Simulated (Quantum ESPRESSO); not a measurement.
## A series of single points on CuO

System: CuO (P-6m2, 2 atoms in the cell).
Method: Kohn-Sham DFT of a periodic cell, LDA, GBRV 1.5 LDA, no spin polarisation (Quantum ESPRESSO 7.5).

The 7 runs differ only in the geometry, by an even scaling of the cell at fixed fractional positions. The structure was built on a prototype by a generator; it need not be a known phase.

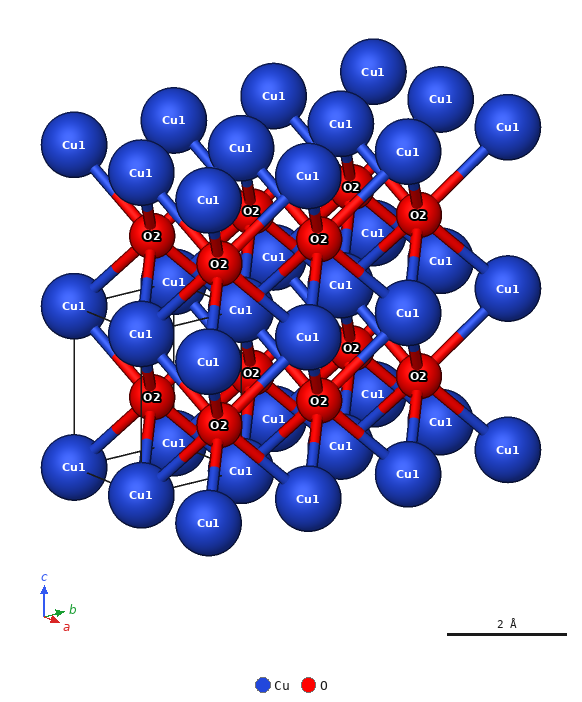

Figure 1. The structure of run 4 (ball-and-stick view of the cell of the calculation, repeated 2 × 3 × 2, seen slightly off an axis; atoms are numbered from 1 in the order of the input). An atom can appear more than once, as a periodic image.

## Input of run 4
```
&CONTROL
  calculation = 'scf'
  prefix = 'pwscf'
  outdir = './tmp'
  pseudo_dir = './pseudo'
  tstress = .true.
  disk_io = 'nowf'
/
&SYSTEM
  ibrav = 0
  nat = 2
  ntyp = 2
  ecutwfc = 56
  ecutrho = 448
  nbnd = 19
  occupations = 'smearing'
  smearing = 'fd'
  degauss = 0.00367493
/
&ELECTRONS
  conv_thr = 4d-10
  electron_maxstep = 120
  mixing_beta = 0.5
/
ATOMIC_SPECIES
Cu    63.5460 cu_lda_v1.2.uspp.F.UPF
O     15.9990 o_lda_v1.2.uspp.F.UPF
CELL_PARAMETERS angstrom
   2.8363251100    0.0000000000    0.0000000000
  -1.4181625500    2.4563296000    0.0000000000
   0.0000000000    0.0000000000    2.7681127800
ATOMIC_POSITIONS crystal
Cu     0.0000000000    0.0000000000    0.0000000000
O      0.6666666667    0.3333333333    0.5000000000
K_POINTS automatic
11 11 10 0 0 0
```

Command:
```bash
OMP_NUM_THREADS=1 pw.x -in pw.in > pw.out
```

Run 3 differs from it as follows:
```diff
-   2.8363251100    0.0000000000    0.0000000000
-  -1.4181625500    2.4563296000    0.0000000000
-   0.0000000000    0.0000000000    2.7681127800
+   2.8172887974    0.0000000000    0.0000000000
+  -1.4086443937    2.4398436697    0.0000000000
+   0.0000000000    0.0000000000    2.7495342821
```

## Results, with one run withheld

| run | volume per atom (Å³) | free energy per atom, from the lowest run given (meV) | pressure (GPa) |
| --- | --- | --- | --- |
| 1 | 9.064 | 0.00 | −5.22 |
| 2 | 9.257 | 8.14 | −9.26 |
| 3 | 9.450 | ? | ? |
| 4 | 9.643 | 37.41 | −15.78 |
| 5 | 9.836 | 57.50 | −18.53 |
| 6 | 10.028 | 80.69 | −20.86 |
| 7 | 10.221 | 106.54 | −23.11 |

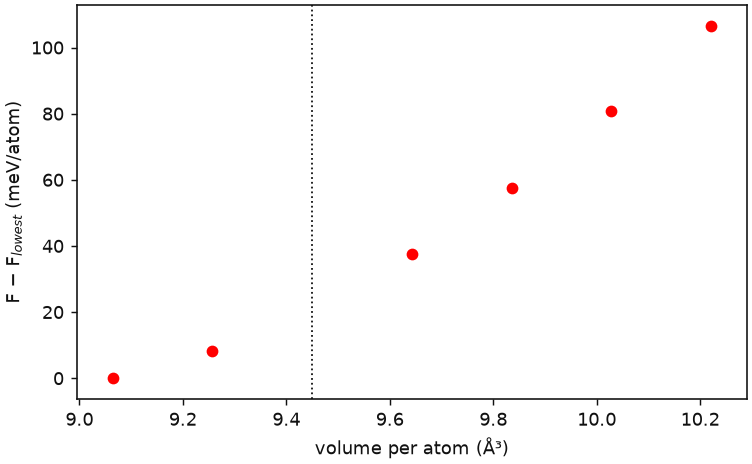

Figure 2. Free energy per atom of the runs given; the dotted line marks run 3.

Fit the runs given and predict run 3.

A cubic polynomial in V^(−2/3) (the Birch–Murnaghan form), fitted to the 6 runs given, misses them by at most 0.05 meV per atom. With x = V^(−2/3) − 0.22046 Å⁻², it reads F = 39.106 − 6395 x + 2.3702e+05 x² + 4.495e+05 x³ (meV per atom). At run 3 it gives 20.77 meV per atom, and the run itself gives 20.76. The slope of the fit gives a pressure −dF/dV of −12.22 GPa there, and the run prints −12.74 GPa. The two needn't agree exactly: the fit is approximate, and the printed stress carries an error of its own. The fit has no minimum inside this range.

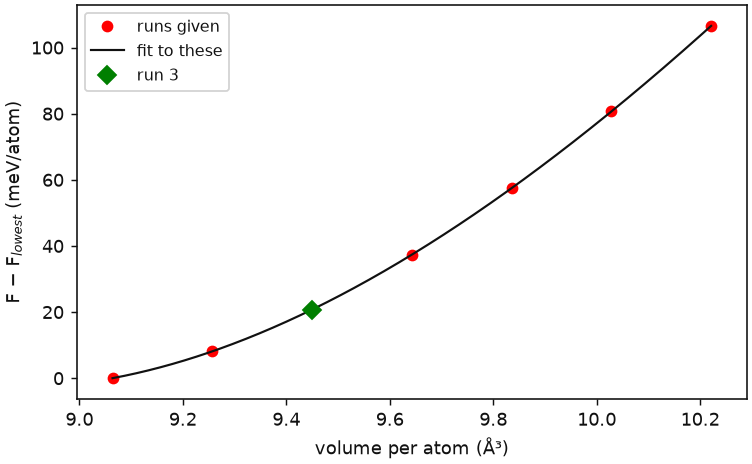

Figure 3. The fit and the withheld run.

## Some lines of the output (run 3)
```
[...]
     total energy              =    -435.70926991 Ry
     total energy              =    -435.72565179 Ry
     total energy              =    -435.72701019 Ry
     total energy              =    -435.72723205 Ry
     total energy              =    -435.72722192 Ry
     total energy              =    -435.72722920 Ry
     total energy              =    -435.72723560 Ry
     total energy              =    -435.72723629 Ry
     total energy              =    -435.72723628 Ry
     the Fermi energy is    12.1589 ev
!    total energy              =    -435.72723629 Ry
     The total energy is F=E-TS. E is the sum of the following terms:
     Computing stress (Cartesian axis) and pressure
          total   stress  (Ry/bohr**3)                   (kbar)     P=     -127.43
```

Notes: The run has no spin polarisation, so a magnetic state may lie lower.

Run times: 7 timed runs behind this (LDA single point; inputs of 2 atoms) needed 12 to 22 s of wall time each (median 13 s), on one thread of AMD EPYC 9R45 (Zen 5). The hosts were shared with other jobs.
